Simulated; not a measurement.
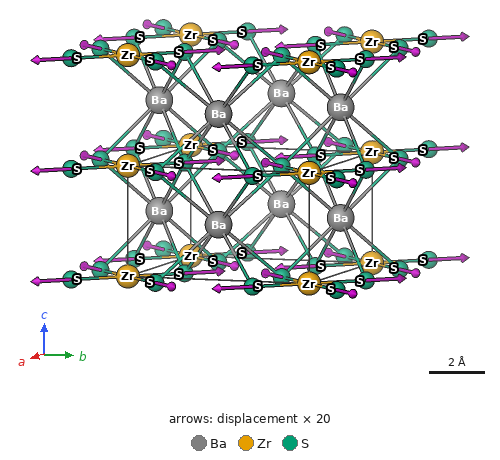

A relaxation of crystalline Ba2ZrS4 (built on the K2PdCl4-123 type type). The starting structure is drawn; purple arrows show the displacements (the part carried along by the change of the cell is left out), magnified 20 times.

The picture is a ball-and-stick view of the cell of the calculation, repeated 1 × 1 × 2 with one cell outlined, seen slightly off an axis.

Level of theory: DFT, PBEsol, plane waves, PAW.

Input
```yaml
crystal:
  lattice:
    - [6.98321409, 0.0, 0.0]
    - [0.0, 6.98321409, 0.0]
    - [0.0, 0.0, 4.05314374]
  atoms:
    - { symbol: Ba, position: [0.5, 0.0, 0.5] }
    - { symbol: Ba, position: [0.0, 0.5, 0.5] }
    - { symbol: Zr, position: [0.0, 0.0, 0.0] }
    - { symbol: S, position: [0.23222437, 0.76777563, 0.0] }
    - { symbol: S, position: [0.23222437, 0.23222437, 0.0] }
    - { symbol: S, position: [0.76777563, 0.76777563, 0.0] }
    - { symbol: S, position: [0.76777563, 0.23222437, 0.0] }
kpoints:
  mp_grid: { grid: [4, 4, 6] }
hamiltonian:
  xc: pbesol
scf:
  occupations: { method: fermi_dirac, width: 0.03 }
relax:
  f_tol: 0.01
  cell: {}
  max_steps: 120
```

Launched with:
```bash
dft run input.yaml --threads 2 --pin off --max-ram 29491MiB --backend cpu --events-out ev --progress --plain --runs-dir out
```

What happened in the run?

Answer. Over 4 accepted moves (5 points after the start) the energy falls by 130 meV per atom. Largest force component: 2.1 eV/Å at the start, 0.0013 eV/Å at the end. The pressure goes from 7.61 to 0.00 GPa. At 1 point the geometry stayed and the basis and grid were re-selected for the new cell (energy shift of 0.1 meV per atom at most each time). The largest moves relative to the cell, 0.083 Å, are those of S4, S5, S6 and S7. S6 goes along [−1 −1 0]. Ba and Zr stay in place. The volume changes by +4.2 %, with a = b 6.983 → 7.220 Å (+3.4 %), c 4.053 → 3.953 Å (−2.5 %). Some distances before and after: Zr3–S4 2.293 → 2.454 Å, Ba1–S4 3.199 → 3.230 Å. Bond angles that change, for instance: Ba1–S6–Ba2 101.0° → 104.4°, Ba1–S6–Ba1 78.6° → 75.5°, Ba1–S6–Ba2 173.7° → 176.5°. The space group stays P4/mmm (No. 123). Cost: 27 s on 2 threads of AMD EPYC 7R13 Processor (Zen 3) (shared host), peak memory 0.69 GiB.
